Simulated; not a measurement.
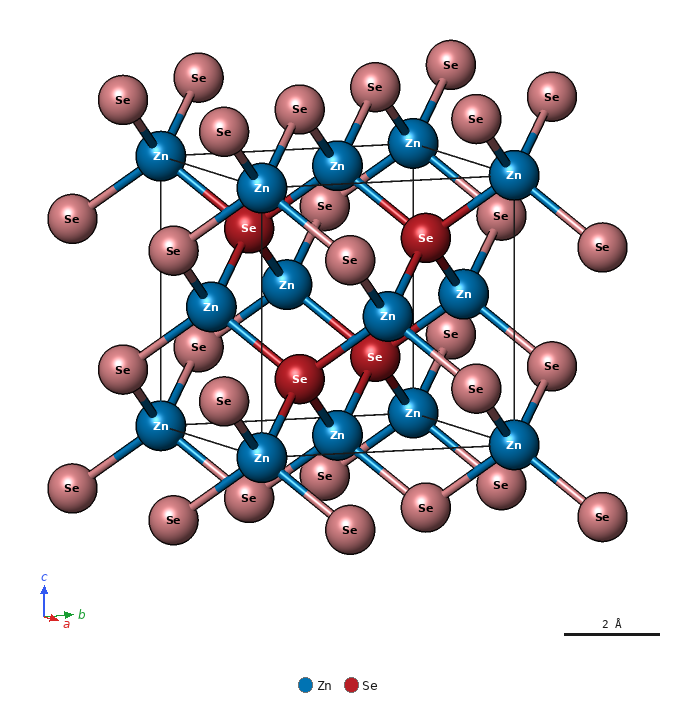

**Figure 1.** The structure as given in the input (ball-and-stick view of the cell 4 times as large as that of the calculation, set on its symmetry axes, seen slightly off an axis; neighbours outside the cell are drawn fainter). Near neighbours in the crystal (not all of them lie inside the picture): Zn has 4 Se at 2.48 Å; Se has 4 Zn at 2.48 Å.

ZnSe: geometry relaxation

- system: ZnSe (F-43m, 2 atoms in the cell)
- method: DFT, r2SCAN, plane waves, PAW, no spin polarisation

The structure was built on a prototype by a generator. The geometry comes from this level: PBE.

### The input
```yaml
crystal:
  lattice:
    - [0.0, 2.8661396047, 2.8661396047]
    - [2.8661396047, 0.0, 2.8661396047]
    - [2.8661396047, 2.8661396047, 0.0]
  atoms:
    - { symbol: Zn, position: [0.0, 0.0, 0.0] }
    - { symbol: Se, position: [0.25, 0.25, 0.25] }
kpoints:
  mp_grid: { grid: [8, 8, 8] }
hamiltonian:
  xc: r2scan
scf:
  occupations: { method: fermi_dirac, width: 0.02 }
relax:
  f_tol: 0.005
  cell: {}
```

Run on 4 threads of AMD EPYC (Zen 4), 64 GiB of memory available, shared host.

Launched with:
```bash
dft run input.yaml --threads 4 --pin off --max-ram 7372MiB --backend cpu --events-out ev --progress --plain --runs-dir out
```

### What the program printed
```
Engine: dft, x86_64-unknown-linux-gnu
Pseudopotentials: kind: paw
Pseudopotential: Zn, paw, valence charge 12, recommended cutoff 500 eV (meta_gga), Zn.paw
Pseudopotential: Se, paw, valence charge 16, recommended cutoff 500 eV (meta_gga), Se.paw
Functional definition: r2SCAN
  parameter k0 = 0.174
  parameter k1 = 0.065
  parameter a1 = 4.9479
  exchange = r2scan_x(k0 = k0, k1 = k1, a1 = a1)
  correlation = r2scan_c
Crystal: 2 atoms, lattice volume = 47.089 Å³
Basis set: ecut = 500 eV, 1243 PW (Γ), exchange–correlation on 120×120×120 points (64 copies of the dense FFT grid, shifted against one another)
Bands: 18, of which v1, the nominal top of the filled ones, is band 14 counted from 1 (13 counted from 0)
Symmetry: 24 space group operations
Space group: F-43m (ITA 216), of the structure as read, at distance tolerance 3.6e-5 Å
k-points: 29 of 512 (time reversal used)
Non-local potential: Zn, projectors of the file, l = 0: 2, l = 1: 2, l = 2: 3, l = 3: 1
Non-local potential: Se, projectors of the file, l = 0: 2, l = 1: 2, l = 2: 3, l = 3: 1
PAW form: soft (Blöchl's): semilocal exchange-correlation on the pseudo side does not see the compensation charge
PAW frozen core: Zn, regenerated for the run's functional (the file was generated under x = pbe(κ = 0.804, μ = 0.2195149727645171), c = pbe(β = 0.06672455060314922))
PAW frozen core: Se, regenerated for the run's functional (the file was generated under x = pbe(κ = 0.804, μ = 0.2195149727645171), c = pbe(β = 0.06672455060314922))
PAW one-centre angular grid: Zn, 590 points (default); XC on 261 of its mesh's 2673 points in the sphere
PAW one-centre angular grid: Se, 590 points (default); XC on 160 Gauss nodes
Initial density: superposition of atomic densities (neutral atoms: chi_scale 0, normalization atom), corrected by the library's trained network
Initial wavefunctions: pseudopotential atomic-orbital guess
Functional: x = r2scan, c = r2scan; τ floored in thin density (d = 2e-4 eV/Å³)
SCF iter   1: F=—  HF=-8805.492467 eV  |F-HF|=—  |Δ(HF+E_count)|=         —  Δρ=1.39e-2  dr2=4.19e-2  dr2_τ=5.06e-3  ethr=1.77e-3  ⟨swp⟩=5.9  Hψ=2838  notcnv=0
preconditioner: auto → none  [insulator: Δε(μ)=1.715 eV  Ē_g=12.563 eV  σ=0.020 eV  W_gap=1.00  n_scr=14 (ndim 8)  ℏωp=23.0 eV  f_vac=0.130  D(μ)=0.00/eV (n_scr^D=0)  ε∞_Penn≈4.3]
SCF iter   2: F=—  HF=-8805.490642 eV  |F-HF|=—  |Δ(HF+E_count)|=   1.83e-3  Δρ=3.02e-3  dr2=5.14e-3  dr2_τ=1.91e-4  ethr=1.49e-4  ⟨swp⟩=2.4  Hψ=1130  notcnv=0
SCF iter   3: F=—  HF=-8805.487290 eV  |F-HF|=—  |Δ(HF+E_count)|=   3.35e-3  Δρ=2.67e-3  dr2=1.41e-3  dr2_τ=1.23e-5  ethr=1.83e-5  ⟨swp⟩=2.0  Hψ=871  notcnv=0
SCF iter   4: F=—  HF=-8805.487467 eV  |F-HF|=—  |Δ(HF+E_count)|=   1.77e-4  Δρ=5.67e-4  dr2=9.65e-5  dr2_τ=4.47e-6  ethr=5.04e-6  ⟨swp⟩=2.8  Hψ=1047  notcnv=0
SCF iter   5: F=—  HF=-8805.487454 eV  |F-HF|=—  |Δ(HF+E_count)|=   1.30e-5  Δρ=3.74e-5  dr2=3.37e-7  dr2_τ=1.77e-8  ethr=3.45e-7  ⟨swp⟩=2.0  Hψ=928  notcnv=0
SCF iter   6: F=—  HF=-8805.487454 eV  |F-HF|=—  |Δ(HF+E_count)|=   6.21e-8  Δρ=2.71e-5  dr2=2.68e-7  dr2_τ=3.09e-9  ethr=3.57e-10  ⟨swp⟩=4.9  Hψ=2056  notcnv=0
SCF iter   7: F=-8805.487454 eV  HF=-8805.487454 eV  |F-HF|=2.90e-9  |Δ(HF+E_count)|=   1.76e-8  Δρ=5.24e-6  dr2=7.63e-9  dr2_τ=7.69e-11  ethr=3.57e-10  ⟨swp⟩=3.1  Hψ=1978  notcnv=0
SCF 1 converged in 7 iterations: F = -8805.487454 eV  dr2 = 7.63e-9
  greatest PAW one-centre occupation: 1.000 electrons in one spin orbital (limit 2), on the Se atom at site 1 (counted from 0), in its partial waves of l = 2
relax step   1: F+E_penalty+E_count = -8805.48745439 eV  Δ(F+E_penalty+E_count) = +0.000e0 eV  max|allowed force component| = 1.457e-16 eV/Å  Δτ_max = 0.0000 Å  P = -2.126 GPa  Ω = 47.089 Å³  (7 SCF iters, dr2 threshold 1.00e-7 eV, accepted)
Crystal: 2 atoms, lattice volume = 45.756 Å³
Basis set: ecut = 500 eV, 1211 PW (Γ), exchange–correlation on 120×120×120 points (64 copies of the dense FFT grid, shifted against one another)
Initial density: handed on by an earlier stage of this run
Initial wavefunctions: those handed on with the density
iter 1 solved again at ethr=4.39e-6 eV; its pass at ethr=3.10e-3 eV (dr2=1.23e-3 eV) is discarded
SCF iter   1: F=—  HF=-8805.491189 eV  |F-HF|=—  |Δ(HF+E_count)|=         —  Δρ=1.28e-3  dr2=1.22e-3  dr2_τ=1.83e-3  ethr=4.39e-6  ⟨swp⟩=1.9  Hψ=3031  notcnv=0
automatic band count: iteration 1 solves 17 bands in place of 18: the levels show a gap, and the empty bands left out lie too high to hold charge; the band table lists the bands solved (type scf.n_extra_bands for more)
preconditioner: auto → none  [insulator: Δε(μ)=1.797 eV  Ē_g=11.828 eV  σ=0.020 eV  W_gap=1.00  n_scr=14 (ndim 8)  ℏωp=23.3 eV  f_vac=0.112  D(μ)=0.00/eV (n_scr^D=0)  ε∞_Penn≈4.9]
SCF iter   2: F=—  HF=-8805.498485 eV  |F-HF|=—  |Δ(HF+E_count)|=   7.30e-3  Δρ=8.50e-4  dr2=3.87e-4  dr2_τ=1.41e-5  ethr=4.37e-6  ⟨swp⟩=2.1  Hψ=843  notcnv=0
SCF iter   3: F=—  HF=-8805.498396 eV  |F-HF|=—  |Δ(HF+E_count)|=   8.91e-5  Δρ=3.37e-4  dr2=5.36e-5  dr2_τ=4.07e-7  ethr=1.38e-6  ⟨swp⟩=2.0  Hψ=732  notcnv=0
SCF iter   4: F=—  HF=-8805.498409 eV  |F-HF|=—  |Δ(HF+E_count)|=   1.34e-5  Δρ=2.66e-4  dr2=1.51e-5  dr2_τ=3.70e-7  ethr=1.92e-7  ⟨swp⟩=2.0  Hψ=754  notcnv=0
SCF iter   5: F=—  HF=-8805.498404 eV  |F-HF|=—  |Δ(HF+E_count)|=   5.69e-6  Δρ=5.97e-5  dr2=1.37e-6  dr2_τ=3.55e-8  ethr=5.40e-8  ⟨swp⟩=2.0  Hψ=696  notcnv=0
SCF iter   6: F=-8805.498404 eV  HF=-8805.498404 eV  |F-HF|=3.02e-8  |Δ(HF+E_count)|=   1.09e-8  Δρ=1.78e-5  dr2=9.32e-8  dr2_τ=2.08e-9  ethr=7.14e-10  ⟨swp⟩=3.0  Hψ=1979  notcnv=0
SCF 2 converged in 6 iterations: F = -8805.498404 eV  dr2 = 9.32e-8
relax step   2: F+E_penalty+E_count = -8805.49840367 eV  Δ(F+E_penalty+E_count) = -1.095e-2 eV  max|allowed force component| = 3.180e-17 eV/Å  Δτ_max = 0.0000 Å  P = -0.412 GPa  Ω = 45.756 Å³  energy of the carried Pulay correction = +1.992e-4 eV  (6 SCF iters, dr2 threshold 2.00e-7 eV, accepted)
Crystal: 2 atoms, lattice volume = 45.447 Å³
Basis set: ecut = 500 eV, 1139 PW (Γ), exchange–correlation on 120×120×120 points (64 copies of the dense FFT grid, shifted against one another)
iter 1 solved again at ethr=2.61e-7 eV; its pass at ethr=3.10e-3 eV (dr2=7.30e-5 eV) is discarded
SCF iter   1: F=—  HF=-8805.498425 eV  |F-HF|=—  |Δ(HF+E_count)|=         —  Δρ=3.15e-4  dr2=6.86e-5  dr2_τ=1.04e-4  ethr=2.61e-7  ⟨swp⟩=2.0  Hψ=2928  notcnv=0
automatic band count: iteration 1 solves 17 bands in place of 18: the levels show a gap, and the empty bands left out lie too high to hold charge; the band table lists the bands solved (type scf.n_extra_bands for more)
preconditioner: auto → none  [insulator: Δε(μ)=1.860 eV  Ē_g=11.841 eV  σ=0.020 eV  W_gap=1.00  n_scr=14 (ndim 8)  ℏωp=23.4 eV  f_vac=0.116  D(μ)=0.00/eV (n_scr^D=0)  ε∞_Penn≈4.9]
SCF iter   2: F=—  HF=-8805.498830 eV  |F-HF|=—  |Δ(HF+E_count)|=   4.05e-4  Δρ=2.01e-4  dr2=2.12e-5  dr2_τ=7.82e-7  ethr=2.45e-7  ⟨swp⟩=2.0  Hψ=841  notcnv=0
SCF iter   3: F=—  HF=-8805.498825 eV  |F-HF|=—  |Δ(HF+E_count)|=   4.73e-6  Δρ=7.75e-5  dr2=2.79e-6  dr2_τ=2.59e-8  ethr=7.56e-8  ⟨swp⟩=2.0  Hψ=731  notcnv=0
SCF iter   4: F=—  HF=-8805.498826 eV  |F-HF|=—  |Δ(HF+E_count)|=   7.36e-7  Δρ=6.32e-5  dr2=8.44e-7  dr2_τ=1.93e-8  ethr=9.96e-9  ⟨swp⟩=2.0  Hψ=754  notcnv=0
SCF iter   5: F=-8805.498825 eV  HF=-8805.498825 eV  |F-HF|=2.89e-8  |Δ(HF+E_count)|=   3.03e-7  Δρ=1.41e-5  dr2=7.80e-8  dr2_τ=2.03e-9  ethr=7.14e-10  ⟨swp⟩=3.0  Hψ=2045  notcnv=0
SCF 3 converged in 5 iterations: F = -8805.498825 eV  dr2 = 7.80e-8
relax step   3: F+E_penalty+E_count = -8805.49882518 eV  Δ(F+E_penalty+E_count) = -4.215e-4 eV  max|allowed force component| = 2.371e-17 eV/Å  Δτ_max = 0.0000 Å  P = +0.026 GPa  Ω = 45.447 Å³  energy of the carried Pulay correction = +2.462e-4 eV  (5 SCF iters, dr2 threshold 2.00e-7 eV, accepted)
Initial wavefunctions: pseudopotential atomic-orbital guess (no wavefunctions were taken with the density)
iter 1 solved again at ethr=6.54e-8 eV; its pass at ethr=3.10e-3 eV (dr2=1.83e-5 eV) is discarded
SCF iter   1: F=—  HF=-8805.498619 eV  |F-HF|=—  |Δ(HF+E_count)|=         —  Δρ=3.89e-5  dr2=2.52e-7  dr2_τ=8.33e-8  ethr=6.54e-8  ⟨swp⟩=3.0  Hψ=4094  notcnv=0
preconditioner: auto → none  [insulator: Δε(μ)=1.869 eV  Ē_g=12.563 eV  σ=0.020 eV  W_gap=1.00  n_scr=14 (ndim 8)  ℏωp=23.4 eV  f_vac=0.117  D(μ)=0.00/eV (n_scr^D=0)  ε∞_Penn≈4.5]
SCF iter   2: F=—  HF=-8805.498620 eV  |F-HF|=—  |Δ(HF+E_count)|=   1.24e-6  Δρ=3.50e-5  dr2=2.42e-7  dr2_τ=5.88e-9  ethr=8.99e-10  ⟨swp⟩=2.0  Hψ=760  notcnv=0
SCF iter   3: F=—  HF=-8805.498620 eV  |F-HF|=—  |Δ(HF+E_count)|=   1.01e-7  Δρ=1.57e-5  dr2=8.91e-8  dr2_τ=1.67e-9  ethr=8.63e-10  ⟨swp⟩=2.0  Hψ=754  notcnv=0
SCF iter   4: F=—  HF=-8805.498620 eV  |F-HF|=—  |Δ(HF+E_count)|=   6.40e-8  Δρ=1.32e-6  dr2=3.26e-10  dr2_τ=2.36e-11  ethr=3.18e-10  ⟨swp⟩=2.0  Hψ=754  notcnv=0
SCF iter   5: F=—  HF=-8805.498620 eV  |F-HF|=—  |Δ(HF+E_count)|=  3.42e-10  Δρ=2.93e-7  dr2=5.07e-11  dr2_τ=3.02e-12  ethr=1.16e-12  ⟨swp⟩=2.0  Hψ=783  notcnv=0
SCF iter   6: F=-8805.498620 eV  HF=-8805.498620 eV  |F-HF|=0.00e0  |Δ(HF+E_count)|=  1.82e-11  Δρ=8.04e-8  dr2=1.87e-12  dr2_τ=3.91e-14  ethr=1.00e-12  ⟨swp⟩=5.2  Hψ=2281  notcnv=0
SCF 4 converged in 6 iterations: F = -8805.498620 eV  dr2 = 1.87e-12
relax step   4: F+E_penalty+E_count = -8805.49862013 eV  Δ(F+E_penalty+E_count) = +2.051e-4 eV  max|allowed force component| = 3.469e-17 eV/Å  Δτ_max = 0.0000 Å  P = +0.020 GPa  Ω = 45.447 Å³  stress off target by 1.98e-2 GPa  SCF on the basis re-selected at this cell (its energy is not comparable with the rows above)  (6 SCF iters)
```

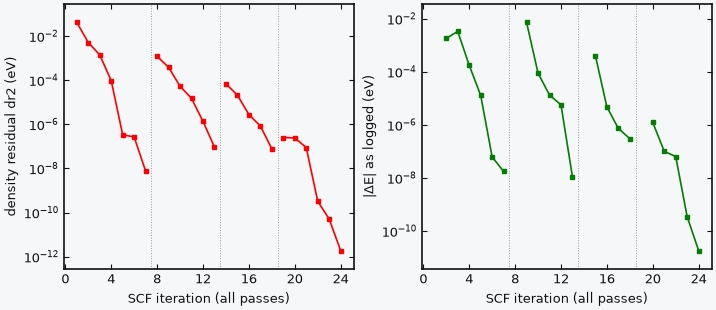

**Figure 2.** Convergence of the self-consistent field: density residual dr2 and size of the energy change against the SCF iteration. The dotted lines part the SCF passes of the relaxation: geometry steps, rejected trials and re-solves on a re-selected basis. The passes take 7, 6, 5 and 6 iterations.

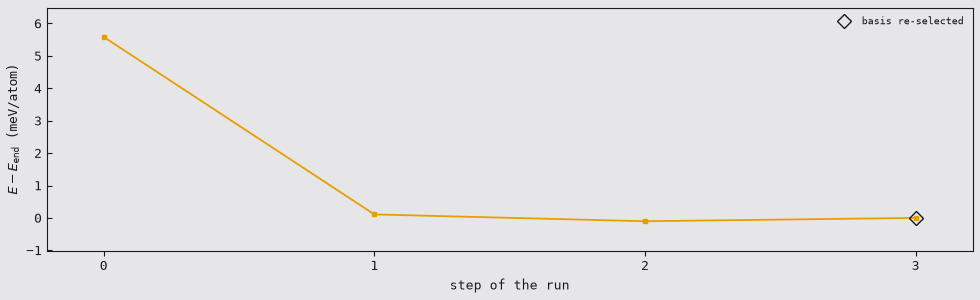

**Figure 3.** Progress of the relaxation, step by step (the first geometry is step 0 here and step 1 in the log).

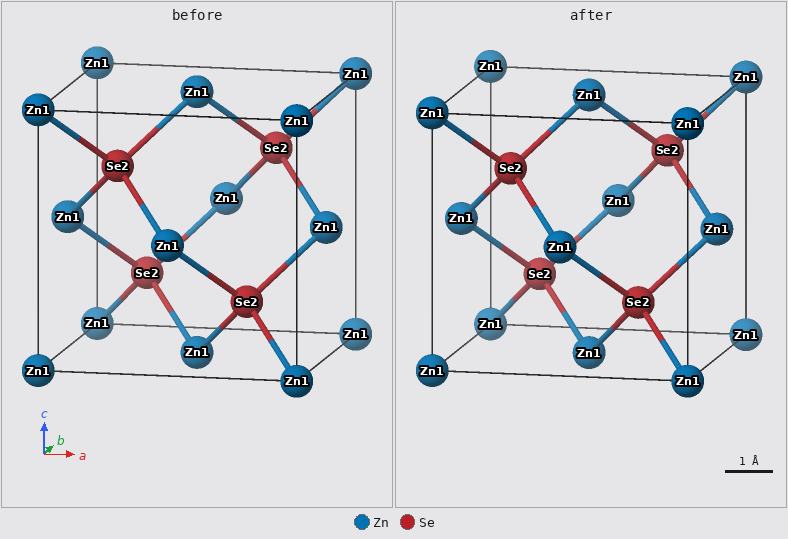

**Figure 4.** Before (left) and after (right) the relaxation, at one scale (ball-and-stick view of the cell 4 times as large as that of the calculation, set on its symmetry axes, seen slightly off an axis). Over 2 geometry steps the energy falls by 5.7 meV per atom. All forces vanish by symmetry, so only the cell relaxes. Pressure: −2.13 GPa at the start and 0.02 GPa at the end. No atom moves by more than 0.005 Å relative to the cell. The volume changes by −3.5 %, with a = b = c 5.732 → 5.665 Å (−1.2 %). Among the contacts that change: Zn1–Se2 2.482 → 2.453 Å. The space group stays F-43m (No. 216). A last SCF at the same geometry on a re-selected plane-wave basis shifts the energy by +0.1 meV per atom. (Atoms are counted from 1 in the order of the input.)

```
basis re-selected at this cell: Δ(F+E_penalty+E_count) = +2.051e-4 eV, ΔP = -0.006 GPa vs the last step (what re-selecting the basis moved, of the pressure what is left beyond the Pulay correction that the steps carried, after the strain that the cell walked since its last selection, with what the two solves' SCF thresholds leave and, on support functions, any second-order correction that the steps lacked; it is no measure of the basis error at this ecutwfc). This SCF's stress stands 1.98e-2 GPa from its target on what of the cell is left free (relax.cell.stress_tol is 5.00e-2 GPa) and its largest allowed force component is 3.47e-17 eV/Å (relax.f_tol is 5.00e-3 eV/Å): within both
SCF converged after 6 iterations
Free energy (F): -8805.498620 eV
Harris-Foulkes:  -8805.498620 eV  (|F-HF|=0.00e0)
Internal energy: -8805.498620 eV  (E = F + TS)
E sigma→0 (E₀):  -8805.498620 eV
Fermi energy:    7.431772 eV
--- Per-component energies (eV) ---
  E_band       = -399.288224
  E_kinetic    = 249.565061
  E_local      = -4395.684348  (includes V_loc(G=0)·N_el)
  E_nonlocal   = 22.938446
  E_hartree    = 2039.601328
  E_xc         = -222.233612
  E_vxc        = -159.288612  (∫ρ·V_xc dr)
  E_paw        = -3775.469991  (= ΣΔE_a)
  E_vpaw       = -204.098344  (= ΣTr[D̂ρ^β])
  E_aug_tail   = -0.000239  (compensation charges beyond the density's cutoff)
  E_vtau       = 8.077187  (kinetic-family band-sum trace: ∫τ·v_τ [+ j·A + Jᵃ·Aᵃ] dr)
  E_ewald      = -2722.267876
  E_core_change = -1.947389  (= ΣΔE_core)
  E_smearing   = -0.000000  (= −TS)
  E_closure    = -0.000000  (closes the sum)
  Σ components = -8805.498620   (vs F -8805.498620, Δ=0.00e0)
--- Forces (eV/Å), atoms counted from 1 ---
  atom   1  Zn    -0.00000000    -0.00000000    -0.00000000
  atom   2  Se     0.00000000     0.00000000     0.00000000
  max |Σ_I F_I| component: 2.31e-17 eV/Å
--- Stress (GPa, compression-positive) ---
        0.019754       0.000000      -0.000000
       -0.000000       0.019754       0.000000
       -0.000000       0.000000       0.019754
  P = ⅓ Tr σ = 0.0198 GPa (0.198 kbar)
--- Relaxed structure (3 steps of the walk, 3 accepted, 1 SCFs on fresh bases) ---
  F+E_penalty+E_count = -8805.49862013 eV   max|allowed force component| = 3.469e-17 eV/Å   (the final SCF, on the basis selected at the relaxed cell)
  cell:  # Å, volume = 45.4468 Å³
    - [-8.152595252632945e-34, 2.8324206823496048, 2.8324206823496048]
    - [2.8324206823496048, 4.0762976263164714e-33, 2.8324206823496048]
    - [2.8324206823496048, 2.8324206823496048, 6.929705964738002e-33]
  atoms:
    - { symbol: Zn, position: [-5.655659737815154e-34, 1.1759292524170119e-34, 9.127450863998714e-34] }
    - { symbol: Se, position: [0.24999999999999997, 0.24999999999999997, 0.24999999999999997] }
```

### Trajectory as extended XYZ (Å, eV, eV/Å), 4 frames, from step=1 to step=4
```
2
Lattice="0.0000 2.8661 2.8661 2.8661 0.0000 2.8661 2.8661 2.8661 0.0000" Properties=species:S:1:pos:R:3:forces:R:3 step=1 energy=-8805.48745 pressure_GPa=-2.13
Zn    0.0000    0.0000    0.0000    0.0000   0.0000   0.0000
Se    1.4331    1.4331    1.4331    0.0000   0.0000   0.0000
2
Lattice="0.0000 2.8388 2.8388 2.8388 0.0000 2.8388 2.8388 2.8388 0.0000" Properties=species:S:1:pos:R:3:forces:R:3 step=2 energy=-8805.49840 pressure_GPa=-0.41
Zn    0.0000    0.0000    0.0000    0.0000   0.0000   0.0000
Se    1.4194    1.4194    1.4194    0.0000   0.0000   0.0000
2
Lattice="0.0000 2.8324 2.8324 2.8324 0.0000 2.8324 2.8324 2.8324 0.0000" Properties=species:S:1:pos:R:3:forces:R:3 step=3 energy=-8805.49883 pressure_GPa=0.03
Zn    0.0000    0.0000    0.0000    0.0000   0.0000   0.0000
Se    1.4162    1.4162    1.4162    0.0000   0.0000   0.0000
2
Lattice="0.0000 2.8324 2.8324 2.8324 0.0000 2.8324 2.8324 2.8324 0.0000" Properties=species:S:1:pos:R:3:forces:R:3 step=4 energy=-8805.49862 pressure_GPa=0.02
Zn    0.0000    0.0000    0.0000    0.0000   0.0000   0.0000
Se    1.4162    1.4162    1.4162    0.0000   0.0000   0.0000
```

### Key numbers

```json
{"quantity": "outcome", "value": "converged"}
{"quantity": "space group (tolerance 0.01 Å)", "value": "F-43m (216)"}
{"quantity": "electrons treated", "value": "28"}
{"quantity": "free energy", "value": "−8805.4986 eV"}
{"quantity": "Fermi energy", "value": "7.432 eV"}
{"quantity": "pressure", "value": "0.02 GPa"}
{"quantity": "final volume", "value": "45.45 Å³"}
{"quantity": "largest force (length of the vector) at the end", "value": "under 0.001 eV/Å"}
{"quantity": "final cell", "value": "a = 4.006 Å, b = 4.006 Å, c = 4.006 Å, α = 60.00°, β = 60.00°, γ = 60.00°"}
{"quantity": "wall time", "value": "3.8 s (CPU time 13 s)"}
{"quantity": "peak memory", "value": "0.55 GiB"}
```
